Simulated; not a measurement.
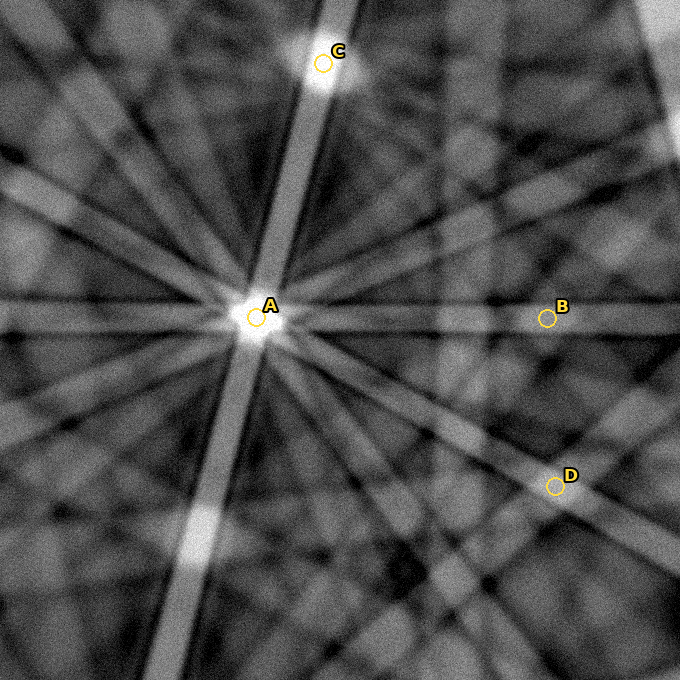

Simulated Kikuchi (electron backscatter) pattern at 10 kV: kinematic bands of width 2θ(Bragg) in gnomonic projection, seen from the camera side; the frame spans ±37° from its centre. Crystal: Mo, space group Fddd (No. 70), a = 2.61 Å, b = 5.34 Å, c = 8.80 Å. Structure: the geometry relaxed with DFT, LDA (PW92), plane waves (420 eV) with PAW, scalar-relativistic; the starting structure was generated, so it need not be a known form of this composition.

Pole A is [110] and pole B is [321].

Q: Index the poles C and D.

A: C is [310], 29.7° from A and 38.3° from B. D is [121], 40.3° from A and 18.8° from B.

Q: Which band joins A and B, and how wide is it?

A: It comes from the planes common to both zones. The strongest order is 1 -1 -1 with d = 2.264 Å, so the band is 2θ = 3.1° wide (λ = 0.1220 Å).

The run behind this (2 atoms in its input) took 87 s on 2 threads (processor not recorded). The program was a development build.
